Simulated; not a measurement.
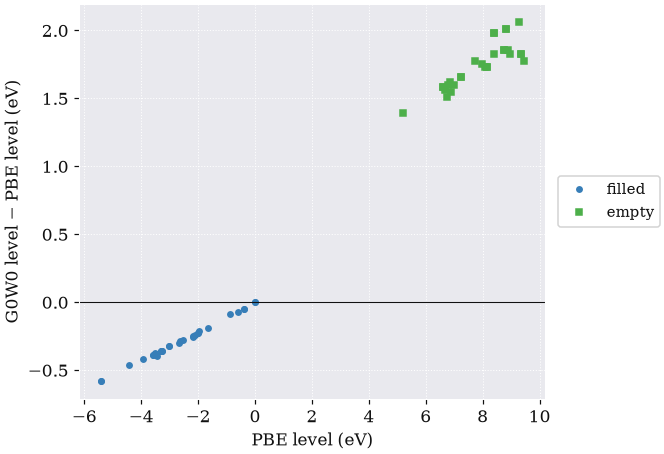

Change of each level from PBE to G0W0 against its PBE energy, both sets counted from their own valence top.

System: wurtzite BN, space group P6_3mc (No. 186), 4 atoms in the cell, relaxed with r2SCAN; a = 2.544 Å, c = 4.208 Å (hexagonal axes). Starting point: PBE, built-in PAW set, no spin polarisation, no spin-orbit coupling, 6×6×4 k mesh, 420 eV cutoff, fixed occupations. Many-body step: G0W0 with empty bands 70, screening cutoff 120 eV and frequency treatment contour deformation.

Q: What does G0W0 do to the gap?

A: Over the k points that were corrected, the smallest gap goes from 5.21 eV in PBE (Γ to K) to 6.60 eV in G0W0 (Γ to K), a change of +1.39 eV (+27 %).

Q: What are the quasiparticle weights at the band edges?

A: The quasiparticle weight (renormalisation factor) lies between 0.81 and 0.86 for the top filled and first empty levels.

Q: Is the valence band stretched or squeezed?

A: Down to 5.4 eV under the top, the filled levels drop by about 0.11 eV more for each eV of depth, so the valence band is stretched by about 11 %.

| k point | PBE direct gap (eV) | G0W0 direct gap (eV) |
| --- | --- | --- |
| Γ | 8.39 | 10.38 |
| M | 8.85 | 10.60 |
| K | 10.63 | 12.60 |

The k mesh is coarse (spacing up to 0.48 Å⁻¹), so the values aren't converged. The usual form of BN is layered hexagonal. Bands, cutoffs and mesh are finite, so these values aren't at the basis limit.

Cost: the run behind this (4 atoms in its input) took 16 s on 2 threads of Arm Neoverse V1. Launch command: `dft run input.yaml --threads 2 --pin off --max-ram 2211MiB --backend cpu --events-out ev --progress --plain --runs-dir out`. The host was shared, so the time is rough. The program was a development build.
